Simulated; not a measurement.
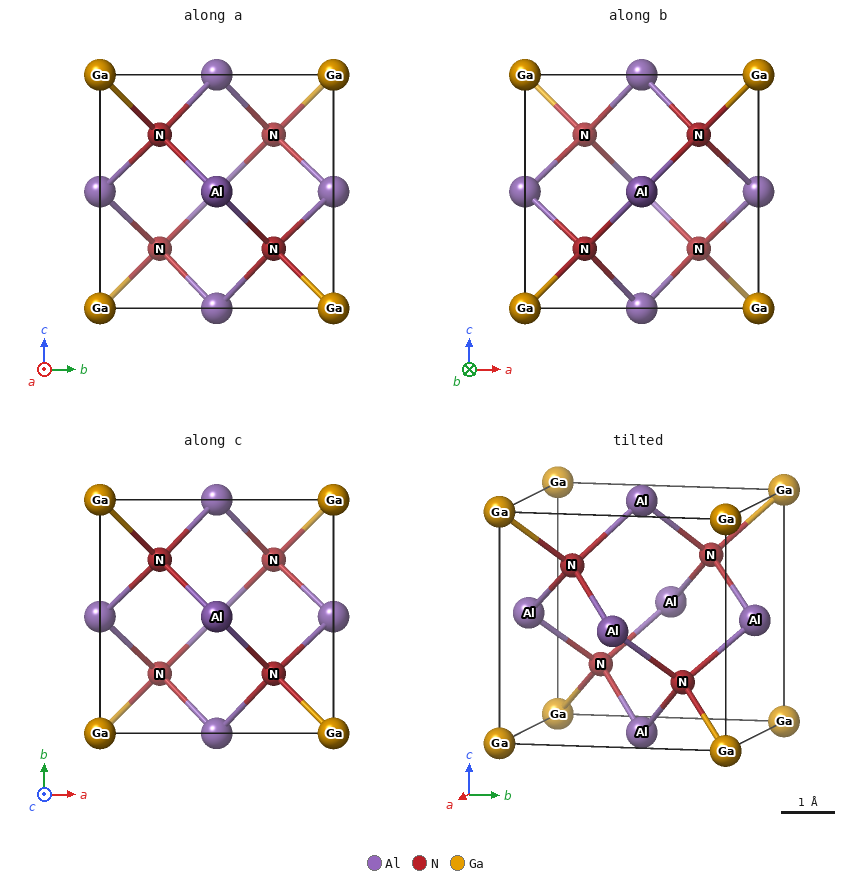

Ball-and-stick drawing of the structure, looking along the a axis, along the b axis, along the c axis and slightly off an axis. Thin lines show the conventional unit cell, with boundary atoms drawn in all their periodic places.

Lattice parameters: a = 4.4386 Å, b = 4.4386 Å, c = 4.4386 Å, α = 90.000°, β = 90.000°, γ = 90.000°.

### Record the structure as a CIF in P1 with every atom of the cell, with free fractional coordinates to two decimals.

```cif
data_structure
_symmetry_space_group_name_H-M 'P 1'
_symmetry_Int_Tables_number 1
_cell_length_a 4.4386
_cell_length_b 4.4386
_cell_length_c 4.4386
_cell_angle_alpha 90.000
_cell_angle_beta 90.000
_cell_angle_gamma 90.000
_cell_volume 87.44
loop_
_atom_site_label
_atom_site_type_symbol
_atom_site_fract_x
_atom_site_fract_y
_atom_site_fract_z
_atom_site_occupancy
Al1 Al 0.00 0.50 0.50 1
N1 N 0.26 0.74 0.74 1
Al2 Al 0.50 0.00 0.50 1
N2 N 0.74 0.26 0.74 1
Al3 Al 0.50 0.50 0.00 1
N3 N 0.74 0.74 0.26 1
Ga1 Ga 0.00 0.00 0.00 1
N4 N 0.26 0.26 0.26 1
```

Starting structure: a structure type filled with these elements by a generator (whether the compound takes this form wasn't checked). This is the structure after a relaxation with DFT, PBE, plane waves, PAW.

The PBE relaxation behind this (8 atoms in its input) took 7.7 s on 4 threads of Intel Xeon Platinum 8488C (Sapphire Rapids), with a peak memory of 0.42 GiB. Command: `dft run input.yaml --threads 4 --pin off --max-ram 6451MiB --backend cpu --events-out ev --progress --plain --runs-dir out`. The host was shared, so the time is rough. The program was a development build.
